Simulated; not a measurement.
```yaml
crystal:
  lattice:
    - [4.00000, 0.00000, 0.00000]
    - [-2.00000, 3.46410, 0.00000]
    - [0.00000, 0.00000, 34.56000]
  atoms:
    - { symbol: Se, position: [0.33333, 0.66667, 0.25996] }
    - { symbol: In, position: [0.00000, 0.00000, 0.29786] }
    - { symbol: In, position: [0.00000, 0.00000, 0.37864] }
    - { symbol: Se, position: [0.33333, 0.66667, 0.41654] }
```

Level of theory: DFT HSE06, scalar-relativistic, plane waves, PAW.

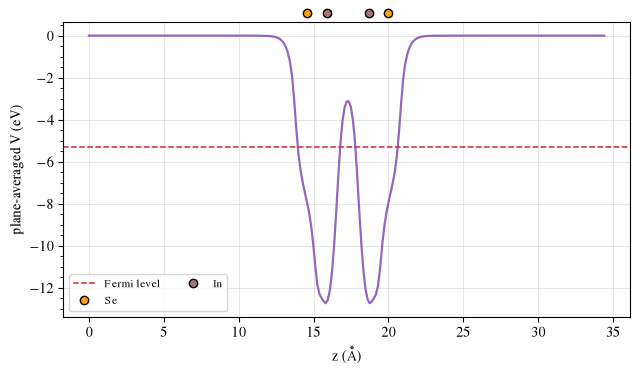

InSe. Plane average of the electrostatic potential energy of an electron across the slab. Circles mark the heights of the atoms.

In a PAW calculation such maps are meaningful between the atoms, not at the nuclei.

How far above the Fermi level of the calculation is the vacuum level?

5.3 eV. The slab has a gap, so where the Fermi level lies in it, or at its edge, is a convention, and this isn't a work function in the metallic sense.

What are the slab's thickness and the vacuum gap?

The outermost nuclei are 5.4 Å apart, in 4 atomic planes; the rest of the cell's height, 29.1 Å, is vacuum.

Cost: the HSE06 single point behind this (4 atoms in its input) took 6 min of wall time on 4 threads of Intel Xeon Platinum 8259CL (Skylake/Cascade Lake), with a peak memory of 7.5 GiB. The host was shared, and the program was a development build.
